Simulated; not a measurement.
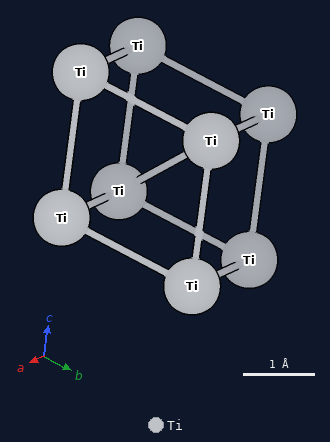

Figure 1. The structure (ball-and-stick view of the cell of the calculation, seen slightly off an axis). An atom can appear more than once, as a periodic image. Near neighbours in the periodic cell (some may lie outside the picture): Ti has 8 Ti at 2.10 Å.

## Band-structure calculation of Ti

The run: band-structure calculation of Ti (1 atom in the cell). Method and program: DFT, LDA, PAW with the program's default frozen-core files, scalar-relativistic, no spin polarisation.

Its volume is 0.45 times that of the source entry. It belongs to a series of runs on one base structure; here: volume scaled by 0.45, PAW files.

What the program printed:
```
Engine: dft, aarch64-unknown-linux-gnu
Pseudopotentials: kind: paw
Pseudopotential: Ti, paw, valence charge 12, recommended cutoff 420 eV (normal), Ti.paw
Functional definition: SPW92
  exchange = slater_x
  correlation = pw_c
Crystal: 1 atoms, lattice volume = 7.149 Å³
Basis set: ecut = 420 eV, 141 PW (Γ)
Bands: 10, of which v1, the nominal top of the filled ones, is band 6 counted from 1 (5 counted from 0)
Symmetry: 48 space group operations
Space group: Im-3m (ITA 229), of the structure as read, at distance tolerance 1.9e-5 Å
k-points: 220 of 6859
Non-local potential: Ti, projectors of the file, l = 0: 3, l = 1: 2, l = 2: 3, l = 3: 1
PAW form: soft (Blöchl's): semilocal exchange-correlation on the pseudo side does not see the compensation charge
PAW frozen core: Ti, regenerated for the run's functional, and the local potential with it (the file was generated under x = pbe(κ = 0.804, μ = 0.2195149727645171), c = pbe(β = 0.06672455060314922))
PAW one-centre angular grid: Ti, 590 points (default); XC on 64 Gauss nodes
Initial density: superposition of atomic densities (neutral atoms: chi_scale 0, normalization atom), corrected by the library's trained network
Initial wavefunctions: pseudopotential atomic-orbital guess
Functional: x = slater, c = lda
SCF iter   1: F=—  HF=-2446.901145 eV  |F-HF|=—  |Δ(HF+E_count)|=         —  Δρ=2.62e-1  dr2=3.02e0  ethr=1.77e-3  ⟨swp⟩=4.0  Hψ=11335  notcnv=0
preconditioner: auto → none  [metal: Δε(μ)=0.026 eV  Ē_g=27.337 eV  σ=0.080 eV  W_gap=0.08  n_scr=0 (ndim 8)  ℏωp=43.9 eV  f_vac=0.000  D(μ)=0.34/eV (n_scr^D=0)]
SCF iter   2: F=—  HF=-2445.407676 eV  |F-HF|=—  |Δ(HF+E_count)|=    1.49e0  Δρ=4.40e-2  dr2=3.43e-2  ethr=1.77e-3  ⟨swp⟩=3.0  Hψ=6918  notcnv=0
SCF iter   3: F=—  HF=-2445.405021 eV  |F-HF|=—  |Δ(HF+E_count)|=   2.65e-3  Δρ=1.93e-2  dr2=5.29e-3  ethr=2.86e-4  ⟨swp⟩=2.2  Hψ=3419  notcnv=0
SCF iter   4: F=—  HF=-2445.406513 eV  |F-HF|=—  |Δ(HF+E_count)|=   1.49e-3  Δρ=6.23e-4  dr2=1.44e-5  ethr=4.41e-5  ⟨swp⟩=2.0  Hψ=3486  notcnv=0
SCF iter   5: F=—  HF=-2445.406526 eV  |F-HF|=—  |Δ(HF+E_count)|=   1.34e-5  Δρ=5.82e-5  dr2=1.44e-7  ethr=1.20e-7  ⟨swp⟩=1.5  Hψ=2697  notcnv=0
SCF iter   6: F=-2445.406526 eV  HF=-2445.406526 eV  |F-HF|=4.18e-11  |Δ(HF+E_count)|=   1.02e-7  Δρ=2.68e-6  dr2=7.48e-11  ethr=8.33e-10  ⟨swp⟩=8.1  Hψ=15373  notcnv=0
SCF 1 converged in 6 iterations: F = -2445.406526 eV  dr2 = 7.48e-11
  greatest PAW one-centre occupation: 0.998 electrons in one spin orbital (limit 2), on the Ti atom at site 0 (counted from 0), in its partial waves of l = 0
NSCF: frozen V_eff on 57 k-points
SCF converged after 6 iterations
Free energy (F): -2445.406526 eV
Harris-Foulkes:  -2445.406526 eV  (|F-HF|=4.18e-11)
Internal energy: -2445.398488 eV  (E = F + TS)
E sigma→0 (E₀):  -2445.402507 eV
Entropy (-TS):   -0.008038 eV (-8.038 meV/atom)
Fermi energy:    33.335716 eV
--- Per-component energies (eV) ---
  E_band       = 88.846903
  E_kinetic    = 309.234998
  E_local      = -294.793726  (includes V_loc(G=0)·N_el)
  E_nonlocal   = 23.027597
  E_hartree    = 186.699848
  E_xc         = -105.456020
  E_vxc        = -133.255220  (∫ρ·V_xc dr)
  E_paw        = -1009.888122  (= ΣΔE_a)
  E_vpaw       = -188.766540  (= ΣTr[D̂ρ^β])
  E_aug_tail   = 0.000114  (compensation charges beyond the density's cutoff)
  E_ewald      = -1554.549127
  E_core_change = 0.325950  (= ΣΔE_core)
  E_smearing   = -0.008038  (= −TS)
  E_closure    = 0.000000  (closes the sum)
  Σ components = -2445.406526   (vs F -2445.406526, Δ=0.00e0)
--- Forces (eV/Å), atoms counted from 1 ---
  atom   1  Ti    -0.00000000     0.00000000     0.00000000
  max |Σ_I F_I| component: 3.49e-32 eV/Å
--- Stress (GPa, compression-positive) ---
      307.453190       0.000000       0.000000
        0.000000     307.453190      -0.000000
       -0.000000       0.000000     307.453190
  P = ⅓ Tr σ = 307.4532 GPa (3074.532 kbar)
--- Band table (eV; the first three rows and the last of 220) ---
  k-point 0: bands = ["-24.1403", "4.7261", "4.7261", "4.7261", "30.2219", "34.1362", "34.1362", "34.1362", "38.8179", "38.8179"]
  k-point 1: bands = ["-24.0764", "4.5013", "4.6616", "4.7199", "30.4561", "33.9915", "34.1202", "34.3591", "38.6005", "38.8193"]
  k-point 2: bands = ["-23.8884", "3.8655", "4.4786", "4.7018", "31.0294", "33.5901", "34.0982", "35.0116", "38.1435", "38.8342"]
  k-point 219: bands = ["-19.5354", "0.0858", "0.1381", "0.1381", "25.3752", "25.4726", "42.8475", "42.8475", "42.9831", "54.1090"]
--- Löwdin populations: 1 site ---
  site symbol       q [e]
     0     Ti     11.9565
  spilling = 0.003628 (of n_electrons = 12.000000)
```

File dos.tsv:
```
# E-E_F[eV]	g_bin_mean(E)[states/eV]	N(E)
# format = dft-dos/2
# fermi_ev = 33.335716
# fermi_mp_grid = 19 19 19
# fermi_mp_shift = 0 0 0
# tetrahedron_fermi_ev = 33.400109
# g_bin_mean(E): the states in a bin one row spacing wide, centred on E, divided by that spacing. States that the method places at a single energy (under output.dos.method: tetrahedron, those of a tetrahedron whose four corners have one energy) are counted whole in the row whose bin holds that energy (on the edge of two bins, in the lower row). The sum of g_bin_mean over a run of rows, times the row spacing, is the number of states from half a spacing under the first of them to half a spacing over the last (a plain sum, not the trapezoid rule).
-14.000000	0.000000e0	8.000000e0
-13.800000	0.000000e0	8.000000e0
-13.600000	0.000000e0	8.000000e0
-13.400000	0.000000e0	8.000000e0
-13.200000	0.000000e0	8.000000e0
-13.000000	0.000000e0	8.000000e0
-12.800000	0.000000e0	8.000000e0
-12.600000	0.000000e0	8.000000e0
-12.400000	0.000000e0	8.000000e0
-12.200000	0.000000e0	8.000000e0
-12.000000	0.000000e0	8.000000e0
-11.800000	0.000000e0	8.000000e0
-11.600000	0.000000e0	8.000000e0
-11.400000	0.000000e0	8.000000e0
-11.200000	0.000000e0	8.000000e0
-11.000000	0.000000e0	8.000000e0
-10.800000	0.000000e0	8.000000e0
-10.600000	0.000000e0	8.000000e0
-10.400000	0.000000e0	8.000000e0
-10.200000	0.000000e0	8.000000e0
-10.000000	0.000000e0	8.000000e0
-9.800000	0.000000e0	8.000000e0
-9.600000	0.000000e0	8.000000e0
-9.400000	0.000000e0	8.000000e0
-9.200000	0.000000e0	8.000000e0
-9.000000	0.000000e0	8.000000e0
-8.800000	0.000000e0	8.000000e0
-8.600000	0.000000e0	8.000000e0
-8.400000	0.000000e0	8.000000e0
-8.200000	0.000000e0	8.000000e0
-8.000000	2.766272e-3	8.000000e0
-7.800000	2.336887e-2	8.002339e0
-7.600000	3.803970e-2	8.008911e0
-7.400000	4.796440e-2	8.017317e0
-7.200000	5.840406e-2	8.028141e0
-7.000000	6.384318e-2	8.040306e0
-6.800000	7.335306e-2	8.053954e0
-6.600000	8.391531e-2	8.069679e0
-6.400000	8.835664e-2	8.086974e0
-6.200000	9.625172e-2	8.105421e0
-6.000000	1.057969e-1	8.125578e0
-5.800000	1.171679e-1	8.147775e0
-5.600000	1.804903e-1	8.175616e0
-5.400000	2.459191e-1	8.219219e0
-5.200000	3.017335e-1	8.273863e0
-5.000000	3.634761e-1	8.340203e0
-4.800000	4.579789e-1	8.420034e0
-4.600000	5.300247e-1	8.522700e0
-4.400000	5.303988e-1	8.628567e0
-4.200000	5.406335e-1	8.735743e0
-4.000000	5.477557e-1	8.844580e0
-3.800000	5.735917e-1	8.955786e0
-3.600000	6.251729e-1	9.075210e0
-3.400000	7.565002e-1	9.207586e0
-3.200000	8.652304e-1	9.379945e0
-3.000000	8.433582e-1	9.548680e0
-2.800000	8.657028e-1	9.719026e0
-2.600000	8.560299e-1	9.891129e0
-2.400000	9.030421e-1	1.006514e1
-2.200000	1.031033e0	1.025455e1
-2.000000	1.372207e0	1.048856e1
-1.800000	1.588691e0	1.080813e1
-1.600000	1.208869e0	1.108481e1
-1.400000	8.803534e-1	1.129168e1
-1.200000	6.771000e-1	1.144427e1
-1.000000	5.936382e-1	1.156950e1
-0.800000	5.352969e-1	1.168331e1
-0.600000	4.115538e-1	1.177921e1
-0.400000	3.315465e-1	1.185133e1
-0.200000	3.160530e-1	1.191443e1
0.000000	3.246591e-1	1.197889e1
0.200000	3.249630e-1	1.204322e1
0.400000	3.643317e-1	1.210998e1
0.600000	5.074869e-1	1.219627e1
0.800000	5.521921e-1	1.230880e1
1.000000	5.910130e-1	1.242284e1
1.200000	5.416087e-1	1.253273e1
1.400000	5.859119e-1	1.264552e1
1.600000	5.906074e-1	1.276509e1
1.800000	5.542726e-1	1.287791e1
2.000000	5.817489e-1	1.299217e1
2.200000	5.999140e-1	1.310801e1
2.400000	6.129891e-1	1.323225e1
2.600000	5.897884e-1	1.335290e1
2.800000	5.191417e-1	1.346369e1
3.000000	4.916652e-1	1.356443e1
3.200000	4.808933e-1	1.366108e1
3.400000	4.920498e-1	1.375772e1
3.600000	5.211414e-1	1.385865e1
3.800000	6.054144e-1	1.396848e1
4.000000	7.300299e-1	1.410568e1
4.200000	7.425836e-1	1.425231e1
4.400000	8.028483e-1	1.440640e1
4.600000	7.948112e-1	1.456792e1
4.800000	8.015774e-1	1.472672e1
5.000000	7.910338e-1	1.488660e1
5.200000	7.861702e-1	1.504385e1
5.400000	8.307023e-1	1.520290e1
5.600000	9.699832e-1	1.538685e1
5.800000	9.578126e-1	1.557918e1
6.000000	9.586233e-1	1.577107e1
6.200000	9.324427e-1	1.596027e1
6.400000	9.315602e-1	1.614721e1
6.600000	9.108582e-1	1.633308e1
6.800000	7.985209e-1	1.650335e1
7.000000	8.086505e-1	1.665814e1
7.200000	1.141724e0	1.686394e1
7.400000	7.465457e-1	1.704832e1
7.600000	6.489855e-1	1.718722e1
7.800000	5.942982e-1	1.731028e1
8.000000	5.701006e-1	1.742609e1
```

File populations.tsv:
```
# site	symbol	l	j	q
# orbitals = lowdin
# n_electrons = 12.000000
# spilling = 0.003628
0	Ti	0_3S	-	1.680672
0	Ti	0_4S	-	0.511247
0	Ti	1_3P	-	5.807196
0	Ti	2_3D	-	3.957349
```

File v_z.tsv:
```
# z_ang	v_es[eV]	v_tot[eV]
# format = dft-planar-average/11
# xc	lda
# density_cutoff_ev	1680
# datasets	Ti=:simpson_from_first_knot:soft:shift=-1856575
# lattice	-1.213555841	1.213555841	1.213555841
# lattice	1.213555841	-1.213555841	1.213555841
# lattice	1.213555841	1.213555841	-1.213555841
# sites	1
# site	22	0.000000000	0.000000000	0.000000000
0.000000	1.111150e1	-6.133533e0
0.140129	1.140379e1	-5.739481e0
0.280259	1.227391e1	-4.561271e0
0.420388	1.368107e1	-2.642737e0
0.560517	1.555796e1	-8.687906e-2
0.700647	1.773810e1	2.845776e0
0.840776	1.986126e1	5.636782e0
0.980906	2.121140e1	7.385447e0
1.121035	2.121140e1	7.385447e0
1.261164	1.986126e1	5.636782e0
1.401294	1.773810e1	2.845776e0
1.541423	1.555796e1	-8.687906e-2
1.681552	1.368107e1	-2.642737e0
1.821682	1.227391e1	-4.561271e0
1.961811	1.140379e1	-5.739481e0
```

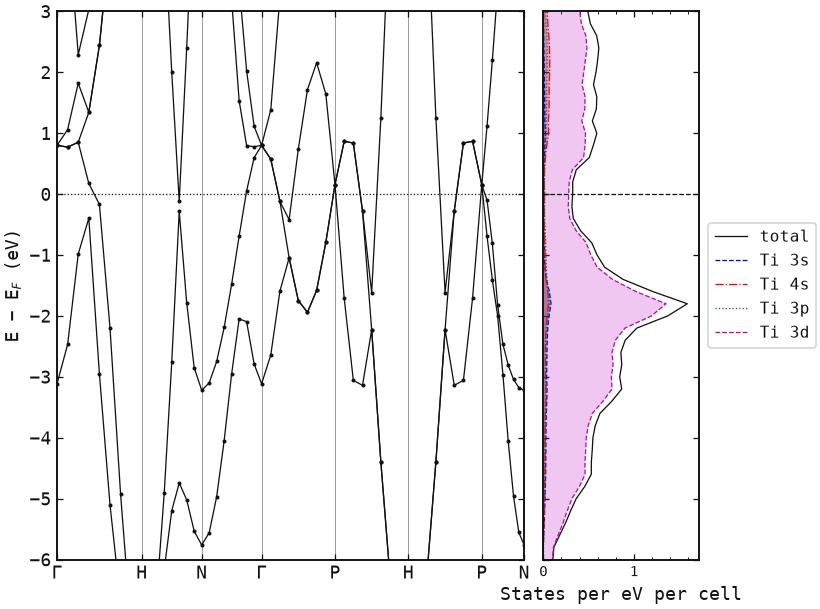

Figure 2. Band structure along Γ–H–N–Γ–P–H–P–N and density of states (projected on Löwdin-orthogonalised atomic shells), with energies from the Fermi level. Bands cross the Fermi level: a metal at this level of theory.

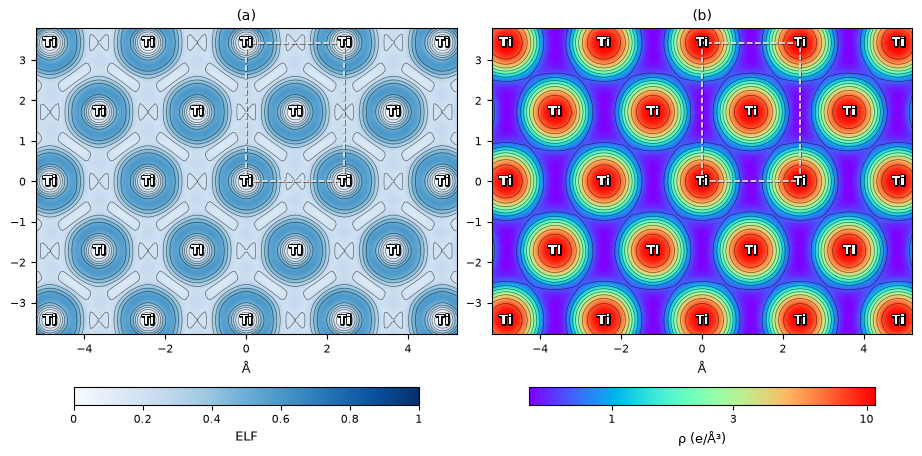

Figure 3. (a) electron localisation function; (b) valence electron density on the (101) plane of the conventional cell. Atoms in the plane: Ti. Ti–Ti (2.10 Å): the density is about 0.69 e/Å³ at the midpoint; the ELF is about 0.15 at the midpoint (no localised pair between them). Away from the nuclei the density in this plane falls to 0.47 e/Å³ at its lowest. The strong features right at Ti lie inside the PAW spheres (semicore, d or f shells) and say nothing about bonding. In a PAW calculation such maps are meaningful between the atoms, not at the nuclei.

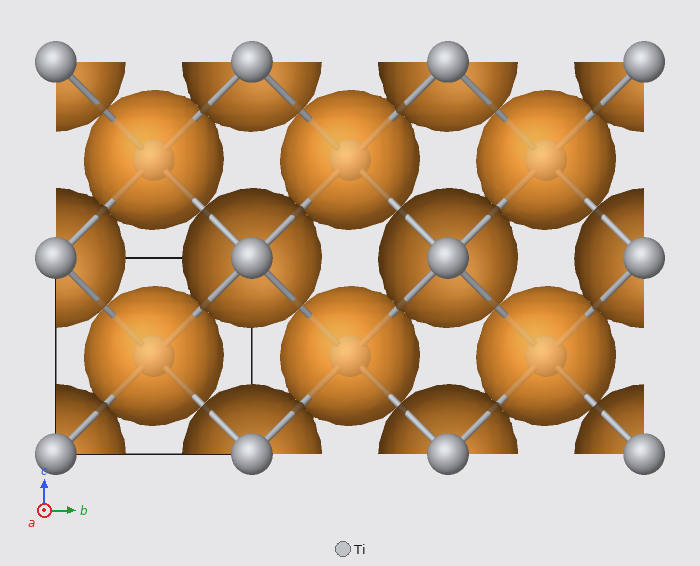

Figure 4. Isosurface of the valence electron density at 1 e/Å³ (orange), seen along the a axis. Sticks mark near contacts. The outline is the cell set on symmetry axes. At this value the density breaks into separate islands; it holds about 75 % of the electrons treated as valence (semicore included). It is pinched off along the Ti–Ti (2.10 Å) contacts. On the grid the lowest density along these lines, outside the cores, is 0.7 e/Å³ (Ti–Ti, 2.10 Å).

The run was set up as follows.

Input file:
```yaml
crystal:
  lattice:
    - [-1.2135558414, 1.2135558414, 1.2135558414]
    - [1.2135558414, -1.2135558414, 1.2135558414]
    - [1.2135558414, 1.2135558414, -1.2135558414]
  atoms:
    - { symbol: Ti, position: [0.0, 0.0, 0.0] }
kpoints:
  mp_grid: { grid: [19, 19, 19] }
  band_path:
    path:
      - [0.0, 0.0, 0.0]
      - [0.5, -0.5, 0.5]
      - [0.0, 0.0, 0.5]
      - [0.0, 0.0, 0.0]
      - [0.25, 0.25, 0.25]
      - [0.5, -0.5, 0.5]
      - [0.25, 0.25, 0.25]
      - [0.0, 0.0, 0.5]
    npoints: 8
scf:
  occupations: { method: fermi_dirac, width: 0.08 }
hamiltonian:
  xc: lda
  pseudopotentials: { kind: paw }
output:
  forces: true
  stress: true
  eigenvalues: true
  populations: true
  dos: { projected: true, de: 0.2, e_range: [-14, 8] }
  write_density: true
  write_potential: true
  elf: true
  volumetric_format: npy
```

Run as:
```bash
dft run input.yaml --threads 1 --pin off --max-ram 2048MiB --backend cpu --events-out ev --progress --plain --runs-dir out
```

Key numbers:

```csv
quantity,value
outcome,converged
space group (tolerance 0.01 Å),Im-3m (229)
electrons treated,12
free energy,−2445.4065 eV
Fermi energy,33.336 eV
pressure,307.45 GPa
electronic character,metal
largest force (length of the vector),under 0.001 eV/Å
hardware,"1 thread of Arm Neoverse V1, 24 GiB of memory available, shared host"
wall time,2.4 s
peak memory,0.27 GiB
```

Notes:

The cell is under a pressure of 307 GPa at this level, so it is not at its volume of zero pressure.
